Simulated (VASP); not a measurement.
Geometry relaxation, with input and output: W (part 1 of 2)

The run: geometry relaxation of W (Pm-3m, 1 atom in the cell). Method and program: Kohn-Sham DFT of a periodic cell, PBE, VASP PAW PBE potentials, recommended, no spin polarisation (VASP 6.6.1).

The structure was built on a prototype by a generator; it need not be a known phase. It belongs to a series of runs on one base structure; here: simple cubic type (Pm-3m, No. 221).

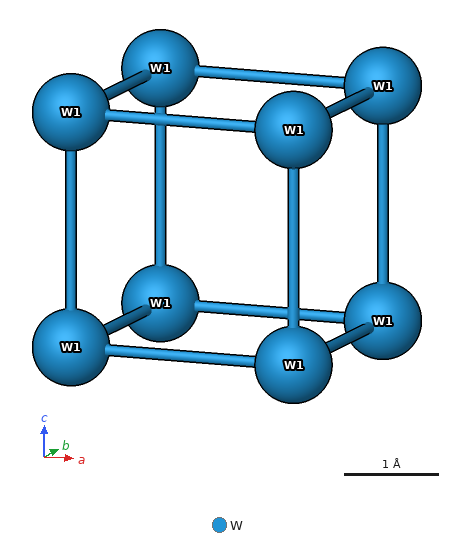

Fig. 1: The structure as given in the input (ball-and-stick view of the cell of the calculation, seen slightly off an axis; atoms are numbered from 1 in the order of the input).

### INCAR
```
ALGO = Normal
EDIFF = 1E-6
EDIFFG = -0.04
ENCUT = 600
GGA = PE
IBRION = 2
ISIF = 3
ISMEAR = 0
LASPH = True
LCHARG = False
LREAL = False
LWAVE = False
NELM = 100
NSW = 90
PREC = Accurate
SIGMA = 0.1
```

### KPOINTS
```
k-points
0
Gamma
  6 6 6
```

### POSCAR
```
W
1.0
    2.5551488903      0.0000000000      0.0000000000
    0.0000000000      2.5551488903      0.0000000000
    0.0000000000      0.0000000000      2.5551488903
W
1
Direct
    0.0000000000      0.0000000000      0.0000000000
```

Machine: 1 thread of Intel Xeon (Sapphire Rapids), 64 GiB of memory available, shared host.

Launch command:
```bash
cat potpaw_PBE.64/W_sv/POTCAR > POTCAR
mpirun -np 1 vasp_std > vasp.out
```

### OSZICAR
```
N       E                     dE             d eps       ncg     rms          rms(c)
DAV:   1     0.936538845753E+02    0.93654E+02   -0.88646E+03   440   0.160E+03
DAV:   2    -0.976518789453E+01   -0.10342E+03   -0.99092E+02   476   0.366E+02
DAV:   3    -0.118495975281E+02   -0.20844E+01   -0.20596E+01   508   0.497E+01
DAV:   4    -0.118611243813E+02   -0.11527E-01   -0.11526E-01   467   0.414E+00
DAV:   5    -0.118612177290E+02   -0.93348E-04   -0.93349E-04   479   0.382E-01    0.205E+01
DAV:   6    -0.115604569227E+02    0.30076E+00   -0.36780E-01   449   0.772E+00    0.913E+00
DAV:   7    -0.114873520041E+02    0.73105E-01   -0.18880E-01   461   0.528E+00    0.553E-01
DAV:   8    -0.114846344698E+02    0.27175E-02   -0.45623E-03   446   0.101E+00    0.489E-02
DAV:   9    -0.114846311563E+02    0.33135E-05   -0.57252E-05   458   0.111E-01    0.454E-02
DAV:  10    -0.114846255885E+02    0.55678E-05   -0.15773E-05   455   0.577E-02    0.497E-03
DAV:  11    -0.114846254618E+02    0.12677E-06   -0.17843E-07   247   0.610E-03
   1 F= -.11484625E+02 E0= -.11480792E+02  d E =-.114846E+02
       N       E                     dE             d eps       ncg     rms          rms(c)
DAV:   1    -0.291841219416E+02   -0.17699E+02   -0.44772E+02   449   0.347E+02    0.234E+01
DAV:   2    -0.120833032320E+02    0.17101E+02   -0.35671E+01   440   0.662E+01    0.158E+01
DAV:   3    -0.108537625376E+02    0.12295E+01   -0.39833E+00   443   0.233E+01    0.408E+00
DAV:   4    -0.109056539773E+02   -0.51891E-01   -0.11559E-01   449   0.404E+00    0.157E+00
DAV:   5    -0.109348968953E+02   -0.29243E-01   -0.39418E-02   451   0.185E+00    0.147E-01
DAV:   6    -0.109349431325E+02   -0.46237E-04   -0.27742E-04   452   0.192E-01    0.235E-02
DAV:   7    -0.109349448647E+02   -0.17321E-05   -0.14460E-05   446   0.464E-02    0.116E-02
DAV:   8    -0.109349441183E+02    0.74634E-06   -0.53374E-07   238   0.770E-03
   2 F= -.10934944E+02 E0= -.10930655E+02  d E =0.549681E+00
       N       E                     dE             d eps       ncg     rms          rms(c)
DAV:   1    -0.202608872683E+02   -0.93259E+01   -0.17698E+02   443   0.181E+02    0.383E+01
DAV:   2    -0.128453266328E+02    0.74156E+01   -0.11590E+01   443   0.481E+01    0.684E+00
DAV:   3    -0.116054421908E+02    0.12399E+01   -0.30667E+00   443   0.231E+01    0.809E+00
DAV:   4    -0.115919122002E+02    0.13530E-01   -0.11462E-01   446   0.435E+00    0.950E-01
DAV:   5    -0.115903759494E+02    0.15363E-02   -0.15505E-02   446   0.157E+00    0.638E-02
DAV:   6    -0.115903795902E+02   -0.36408E-05   -0.23148E-04   446   0.213E-01    0.156E-02
DAV:   7    -0.115903762907E+02    0.32995E-05   -0.50180E-06   458   0.312E-02    0.290E-03
DAV:   8    -0.115903760789E+02    0.21184E-06   -0.87124E-07   232   0.121E-02
   3 F= -.11590376E+02 E0= -.11586218E+02  d E =-.105751E+00
       N       E                     dE             d eps       ncg     rms          rms(c)
DAV:   1    -0.116011628939E+02   -0.10787E-01   -0.21772E-01   446   0.714E+00    0.118E+00
DAV:   2    -0.115926239385E+02    0.85390E-02   -0.13635E-02   443   0.152E+00    0.243E-01
DAV:   3    -0.115913975094E+02    0.12264E-02   -0.34659E-03   446   0.747E-01    0.209E-01
DAV:   4    -0.115914256510E+02   -0.28142E-04   -0.12571E-04   446   0.138E-01    0.109E-02
DAV:   5    -0.115914244313E+02    0.12197E-05   -0.64649E-06   443   0.309E-02    0.293E-03
DAV:   6    -0.115914239714E+02    0.45994E-06   -0.10318E-07   223   0.493E-03
   4 F= -.11591424E+02 E0= -.11587284E+02  d E =-.106799E+00
```

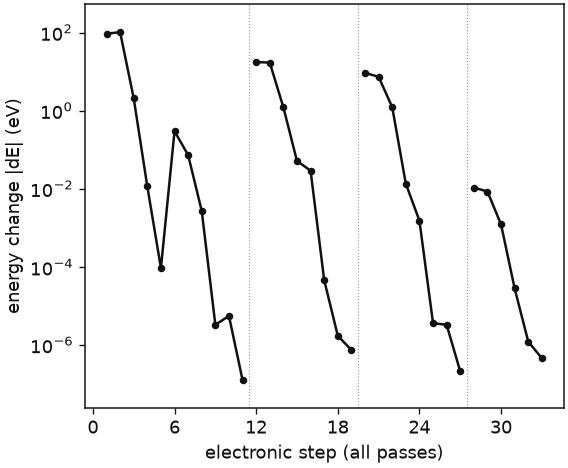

Fig. 2: Convergence of the self-consistent field: energy change |dE| against the electronic step. Each stretch between dotted lines is the SCF of one geometry step of a relaxation. The 4 ionic steps take 6 to 11 electronic steps each. The density is held fixed in the first few steps, and dE rises again when its update begins.

### Parts of OUTCAR
```
EDIFF = 1E-6
   EDIFFG = -0.04
   ENCUT = 600
   GGA = PE
   IBRION = 2
   ISIF = 3
   ISMEAR = 0
   LASPH = True
   LREAL = False
   NELM = 100
   NSW = 90
   PREC = Accurate

 ion  position               nearest neighbor table
   1  0.000  0.000  0.000-

  LATTYP: Found a simple cubic cell.
 ALAT       =     2.5551488903

  Lattice vectors:

 A1 = (   2.5551488903,   0.0000000000,   0.0000000000)
 A2 = (   0.0000000000,   2.5551488903,   0.0000000000)
 A3 = (   0.0000000000,   0.0000000000,   2.5551488903)

Analysis of symmetry for initial positions (statically):
=====================================================================
 Subroutine PRICEL returns:
 Original cell was already a primitive cell.

 Routine SETGRP: Setting up the symmetry group for a
 simple cubic supercell.

 Subroutine GETGRP returns: Found 48 space group operations
 (whereof 48 operations were pure point group operations)
 out of a pool of 48 trial point group operations.

The static configuration has the point symmetry O_h .

Analysis of symmetry for dynamics (positions and initial velocities):
=====================================================================
 Subroutine PRICEL returns:
 Original cell was already a primitive cell.

 Routine SETGRP: Setting up the symmetry group for a
 simple cubic supercell.

 Subroutine GETGRP returns: Found 48 space group operations
 (whereof 48 operations were pure point group operations)
 out of a pool of 48 trial point group operations.

The dynamic configuration has the point symmetry O_h .

 Subroutine INISYM returns: Found 48 space group operations
 (whereof 48 operations are pure point group operations),
 and found     1 'primitive' translations

----------------------------------------------------------------------------------------

                                     Primitive cell

  volume of cell :      16.6820

  direct lattice vectors                    reciprocal lattice vectors
     2.555148890  0.000000000  0.000000000     0.391366626  0.000000000  0.000000000
     0.000000000  2.555148890  0.000000000     0.000000000  0.391366626  0.000000000
     0.000000000  0.000000000  2.555148890     0.000000000  0.000000000  0.391366626

  length of vectors
     2.555148890  2.555148890  2.555148890     0.391366626  0.391366626  0.391366626

  position of ions in fractional coordinates (direct lattice)
     0.000000000  0.000000000  0.000000000

  ion indices of the primitive-cell ions
   primitive index   ion index
                 1           1

----------------------------------------------------------------------------------------

 KPOINTS: k-points

Automatic generation of k-mesh.
 Grid dimensions read from file:
 generate k-points for:    6    6    6

 Generating k-lattice:

  Cartesian coordinates                     Fractional coordinates (reciprocal lattice)
     0.065227771  0.000000000  0.000000000     0.166666667  0.000000000  0.000000000
     0.000000000  0.065227771  0.000000000     0.000000000  0.166666667  0.000000000
     0.000000000  0.000000000  0.065227771     0.000000000  0.000000000  0.166666667

  Length of vectors
     0.065227771  0.065227771  0.065227771

  Shift w.r.t. Gamma in fractional coordinates (k-lattice)
     0.000000000  0.000000000  0.000000000

 Subroutine IBZKPT returns following result:
 ===========================================

 Found     20 irreducible k-points:

 Following reciprocal coordinates:
            Coordinates               Weight
  0.000000  0.000000  0.000000      1.000000
  0.166667  0.000000  0.000000      6.000000
  0.333333  0.000000  0.000000      6.000000
  0.500000  0.000000  0.000000      3.000000
  0.166667  0.166667  0.000000     12.000000
  0.333333  0.166667  0.000000     24.000000
  0.500000  0.166667  0.000000     12.000000
  0.333333  0.333333  0.000000     12.000000
  0.500000  0.333333  0.000000     12.000000
  0.500000  0.500000  0.000000      3.000000
  0.166667  0.166667  0.166667      8.000000
  0.333333  0.166667  0.166667     24.000000
  0.500000  0.166667  0.166667     12.000000
  0.333333  0.333333  0.166667     24.000000
  0.500000  0.333333  0.166667     24.000000
  0.500000  0.500000  0.166667      6.000000
  0.333333  0.333333  0.333333      8.000000
  0.500000  0.333333  0.333333     12.000000
  0.500000  0.500000  0.333333      6.000000
  0.500000  0.500000  0.500000      1.000000
   k-points           NKPTS =     20   k-points in BZ     NKDIM =     20   number of bands    NBANDS=     11
   number of dos      NEDOS =    301   number of ions     NIONS =      1
   total plane-waves  NPLWV =   8000
   dimension x,y,z NGX =    20 NGY =   20 NGZ =   20
   dimension x,y,z NGXF=    40 NGYF=   40 NGZF=   40
   ions per type =               1
   NGX,Y,Z   is equivalent  to a cutoff of  13.01, 13.01, 13.01 a.u.
   NGXF,Y,Z  is equivalent  to a cutoff of  26.03, 26.03, 26.03 a.u.
 SYSTEM =  unknown system
   PREC   = accura    normal or accurate (medium, high low for compatibility)
   ISTART =      0    job   : 0-new  1-cont  2-samecut
   ICHARG =      2    charge: 1-file 2-atom 10-const
   ISPIN  =      1    spin polarized calculation?
   LNONCOLLINEAR =      F non collinear calculations
   LSORBIT =      F    spin-orbit coupling
   LASPH  =      T    aspherical Exc in radial PAW
   ENCUT  =  600.0 eV  44.10 Ry    6.64 a.u.   5.10  5.10  5.10*2*pi/ulx,y,z
   NELM   =    100;   NELMIN=  2; NELMDL= -5     # of ELM steps
   EDIFF  = 0.1E-05   stopping-criterion for ELM
   LREAL  =      F    real-space projection
   EDIFFG = -.4E-01   stopping-criterion for IOM
   NSW    =     90    number of steps for IOM
   IBRION =      2    ionic relax: 0-MD 1-quasi-New 2-CG
   NFREE  =      1    steps in history (QN), initial steepest desc. (CG)
   ISIF   =      3    stress and relaxation
   ISYM   =      2    0-nonsym 1-usesym 2-fastsym
   POTIM  = 0.5000    time-step for ionic-motion
   TEBEG  =    0.0;   TEEND  =   0.0 temperature during run
   PSTRESS=    0.0 pullay stress
   NELECT =      14.0000    total number of electrons
   NUPDOWN=      -1.0000    fix difference up-down
   EMIN   =  10.00;   EMAX   =-10.00  energy-range for DOS
   EFERMI =   0.00;   METHOD = LEGACY
   ISMEAR =     0;   SIGMA  =   0.10  broadening in eV -4-tet -1-fermi 0-gaus
   EFERMI_NEDOS =   21; number of points for ismear=-14 and -15
   IALGO  =     38    algorithm
   IMIX   =      4    mixing-type and parameters
     AMIX     =   0.40;   BMIX     =  1.00
     AMIX_MAG =   1.60;   BMIX_MAG =  1.00
  volume/ion in A,a.u.               =      16.68       112.58
  Fermi-wavevector in a.u.,A,eV,Ry     =   1.544192  2.918100 32.443486  2.384529
  Thomas-Fermi vector in A             =   2.649748
   LORBIT       =      0    0 simple, 1 ext, 2 COOP (PROOUT), +10 PAW based schemes
   GGA     = PE    functional components
   LHFCALC =     F    Hartree Fock is set to
   AEXX    =    0.0000 exact exchange contribution
   IVDW    =     0    specifies the selected vdW correction
   LEPSILON=     F    determine dielectric tensor
   LRPA    =     F    only Hartree local field effects (RPA)
 conjugate gradient relaxation of ions
 non-spin polarized calculation
 Gauss-broadening in eV      SIGMA  =   0.10
  energy-cutoff  :      600.00
  volume of cell :       16.68
 maximum number of plane-waves:       587
   NGX = 11   NGY = 11   NGZ = 11

--------------------------------------- Ionic step        1  -------------------------------------------

 number of electron      14.0000002 magnetization

 Free energy of the ion-electron system (eV)
  ---------------------------------------------------
  ext. energy  EPLUGINS =         0.00000000
  ---------------------------------------------------
  free energy    TOTEN  =       -11.48462546 eV

  energy without entropy =      -11.47695840  energy(sigma->0) =      -11.48079193

 E-fermi :  10.5770     XC(G=0): -13.2050     alpha+bet :-17.3161

 val. band max:       10.2829379307   @ k =   0.3333   0.3333   0.1667
 cond. band min:      10.6134905258   @ k =   0.3333   0.3333   0.1667
 fundamental gap:      0.3305525952
 Fermi energy:        10.5770086930

 k-point     1 :       0.0000    0.0000    0.0000
  band No.  band energies     occupation
      1     -63.4505      2.00000
      2     -26.9100      2.00000
      3     -26.9100      2.00000
      4     -26.9100      2.00000
      5       1.5648      2.00000
      6       5.7496      2.00000
      7       5.7496      2.00000
      8      15.9374      0.00000
      9      15.9374      0.00000
     10      15.9374      0.00000
     11      26.1010      0.00000

 k-point     2 :       0.1667    0.0000    0.0000
  band No.  band energies     occupation
      1     -63.4156      2.00000
      2     -27.3614      2.00000
      3     -26.8715      2.00000
      4     -26.8715      2.00000
      5       2.4640      2.00000
      6       5.9973      2.00000
      7       6.8512      2.00000
      8      14.4803      0.00000
      9      14.4803      0.00000
     10      16.0514      0.00000
     11      22.7656      0.00000

 k-point     3 :       0.3333    0.0000    0.0000
  band No.  band energies     occupation
      1     -63.3454      2.00000
      2     -28.1980      2.00000
      3     -26.7937      2.00000
      4     -26.7937      2.00000
      5       4.2163      2.00000
      6       6.5416      2.00000
      7       9.2333      2.00000
      8      12.4092      0.00000
      9      12.4092      0.00000
     10      16.2876      0.00000
     11      20.1080      0.00000
```

Time and hardware: the PBE cell relaxation behind this took 7.2 s (wall time) on one MPI rank of Intel Xeon Platinum 8488C (Sapphire Rapids). The machine was shared, so the time is rough.
